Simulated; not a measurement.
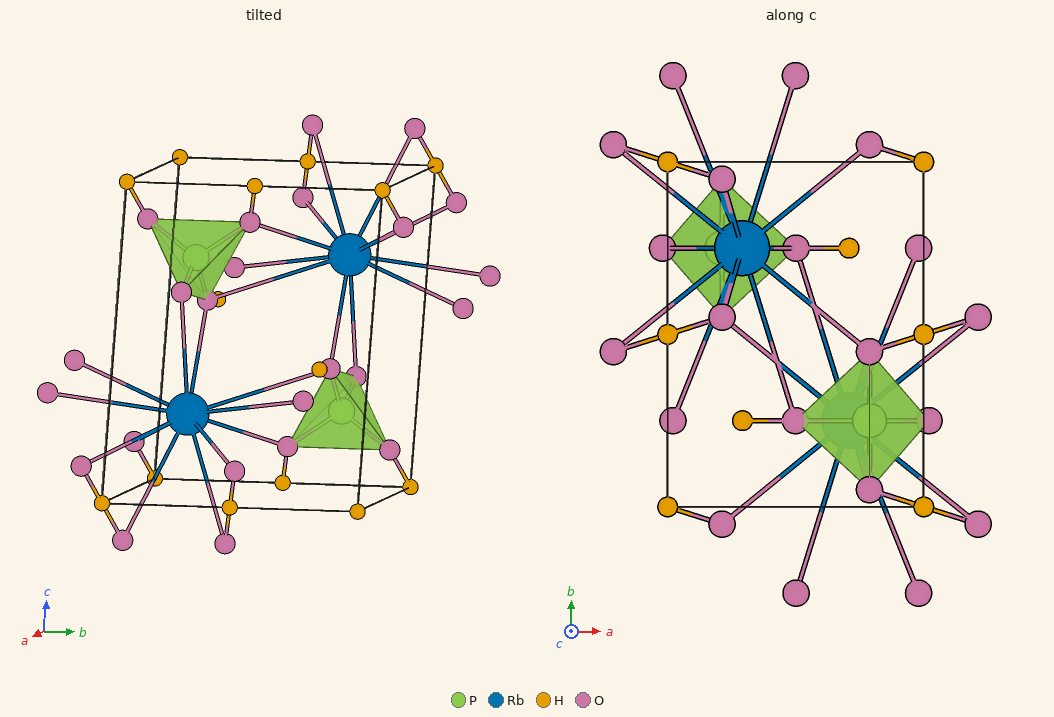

Polyhedral representation of a periodic structure, projected slightly off an axis and along the c axis. The conventional unit cell is outlined; an atom on or near a face, edge or corner is repeated at each equivalent position. Some atoms of the next cells are drawn as well. Cell: a = 4.89 Å, b = 6.29 Å, c = 7.77 Å, α = 90.00°, β = 107.31°, γ = 90.00°.

About the cell: it is a structure as deposited in the Crystallography Open Database, and it is unrelaxed. It was the input of a calculation with the program.

### Caption:

It has the composition RbPH2O4. The atoms follow space group P2_1/m (No. 11); the Bravais lattice is primitive monoclinic. The cell has 16 atoms, namely 2 Rb, 2 P, 4 H, 8 O. The numbers of neighbours within bonding distance are Rb 12, P 4, H 1 to 2 (mean 1.5) and O 4 to 5 (mean 4.8).

Computational set-up: DFT, PAW plane waves, PBE, wavefunction cutoff 420 eV, k-points about 0.25 Å⁻¹ apart, Gaussian smearing of 0.29 eV, no spin polarisation.

### Classify it as metallic or gapped, with the value.

An insulator at this level, with a gap of 4.84 eV on the k-mesh.

### What does a Bader analysis give?

Rb +0.90 e; P +3.79 e; H +0.63 to +0.67 e; O -1.54 to -1.48 e.

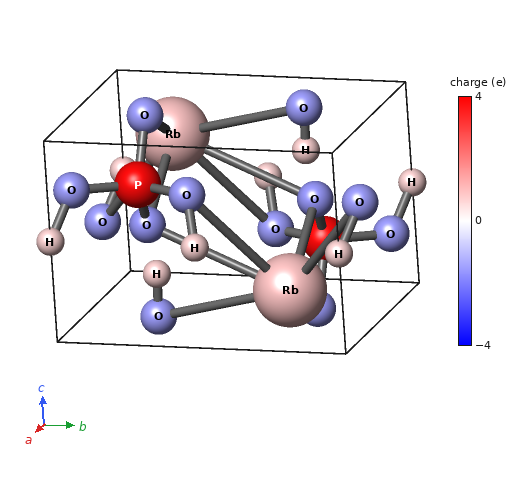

The atoms coloured by those charges. The run's cell of 16 atoms is drawn, so axes and origin can differ from the first picture.

### Do the forces and the stress vanish for this geometry?

No. The largest force is 1.96 eV/Å, on O. The pressure is 1.3 GPa. The stress isn't hydrostatic: its largest component is 3.3 GPa in size.

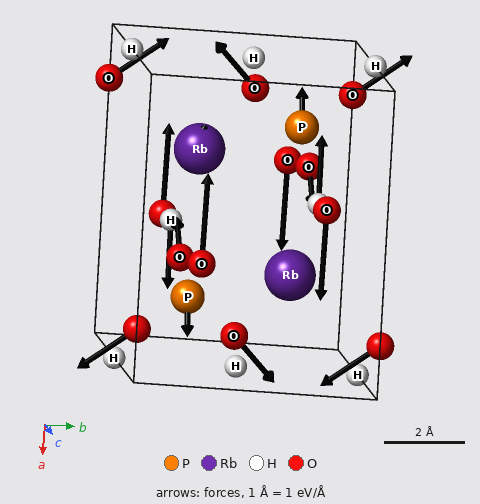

The forces as arrows. The run's cell of 16 atoms is drawn, so axes and origin can differ from the first picture.

Time and hardware: the run behind this (16 atoms in its input) needed 3 min on one thread (processor not recorded). The program was a development build.
